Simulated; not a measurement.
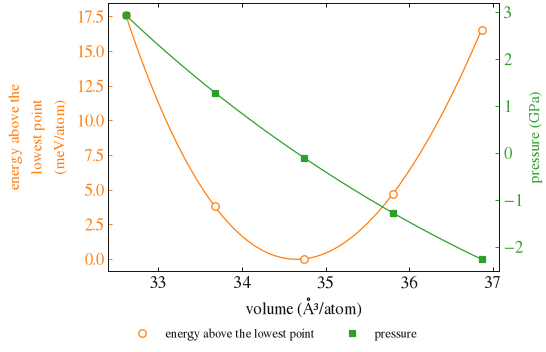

Calculation (development build): equation of state of a cubic crystal from periodic Kohn-Sham density functional theory without spin, third-order Birch-Murnaghan fit to the free energies; pressure corrected for the finite basis. Level: HSE06, no spin-orbit coupling.

structure type rock salt; atoms in cell 2; space group number 225; lattice centring face-centred primitive; k mesh 4×4×4; occupation method Fermi–Dirac; occupation width 0.05 eV; wave cutoff 640 eV; datasets hand-made PAW; density tolerance 1e-10 eV; bands 23; density cutoff ratio 4; search for lower states default; exchange singularity regularized.

Energy above the lowest point and pressure against volume for TePb, space group Fm-3m (No. 225) (one of a set of cubic test structures, which need not be the stable phase).

A third-order Birch–Murnaghan fit gives V0 = 34.65 Å³/atom, B0 = 42.1 GPa and B′ = 4.4. The energy above the lowest point is 17.6 meV/atom at volume 32.61 Å³/atom and 16.6 meV/atom at 36.87 Å³/atom; the lowest computed point is at volume 34.74 Å³/atom (0.0 meV/atom). The pressure falls from 2.933 GPa at volume 32.61 Å³/atom to −2.269 GPa at 36.87 Å³/atom, and changes sign near 34.7 Å³/atom.

Caveats: modest k-mesh, values are not fully converged in k; no spin-orbit coupling with 6p elements.
